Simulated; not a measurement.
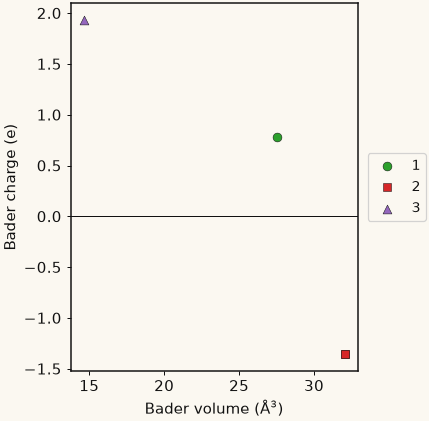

Bader charges of the atoms (positive: electrons lost), against the volumes of their basins.

System: RbLuS₂, space group R-3m, 4 atoms in the cell, NaFeO2 type; a = 8.00 Å, b = 8.00 Å, c = 8.00 Å, α = 28.95°, β = 28.95°, γ = 28.95°.

Level of theory: DFT PBE, scalar-relativistic, plane waves, PAW, no spin polarisation, 10×10×10 k mesh, 420 eV cutoff, Gaussian smearing of 0.05 eV.

**Which number is which element?**

1 is Rb; 2 is S; 3 is Lu. The Bader charges are Lu +1.93 e, Rb +0.78 e and S −1.36 e.

Spin-orbit coupling is left out, which matters for Lu.

The PBE single point behind this (4 atoms in its input) took 48 s of wall time on 2 threads of Intel Xeon Platinum 8375C (Ice Lake), with a peak memory of 1.1 GiB. The host was shared, so the time is rough. The program was a development build.
